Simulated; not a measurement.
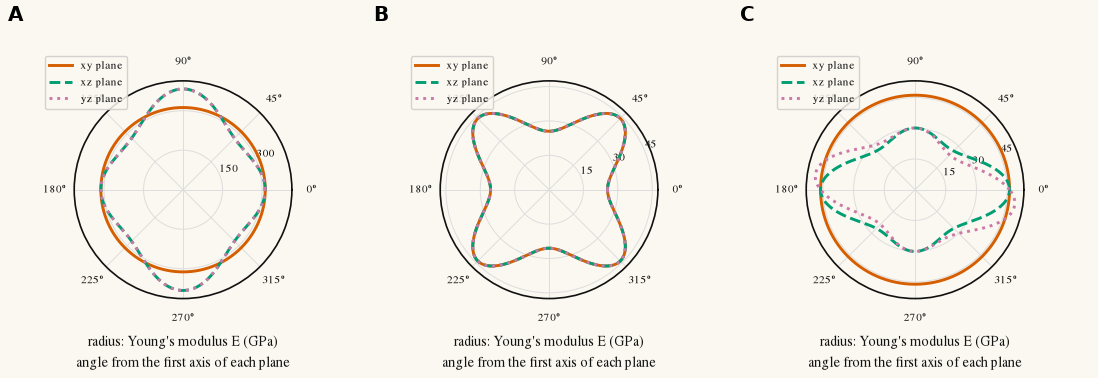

Each panel shows the Young's modulus as a function of direction in the xy, xz and yz planes for one of these solids: AlN, P6_3mc (No. 186), 10.7 Å³/atom, ions relaxed; Cd₄Se₃S, P-43m (No. 215), 28.8 Å³/atom, ions relaxed; Li₃Pb, R-3c (No. 167), 19.1 Å³/atom, ions relaxed.

Calculation: elastic stress-strain coefficients at zero temperature from small strains of the given cell, Voigt order xx yy zz yz xz xy, Cartesian axes of the cell vectors; plane waves with PAW datasets, Γ-centred k mesh. Level: PBE, no spin polarisation.

> Match the panels to the solids.

A is AlN (E along x, y, z: 312, 312, 383 GPa); B is Cd₄Se₃S (E along x, y, z: 25.5, 25.5, 25.5 GPa); C is Li₃Pb (E along x, y, z: 46.1, 46.1, 30.1 GPa).

For Li₃Pb, limits of the calculation: metal sensitive to the k mesh.

Time and hardware: 3 timed runs behind this (PBE elastic-constant; inputs of 8 to 12 atoms) took 2.3 to 11 min of wall time each, on 4 threads of Arm Neoverse V1 or Arm Neoverse V2. The hosts were shared with other jobs. The program was a development build.
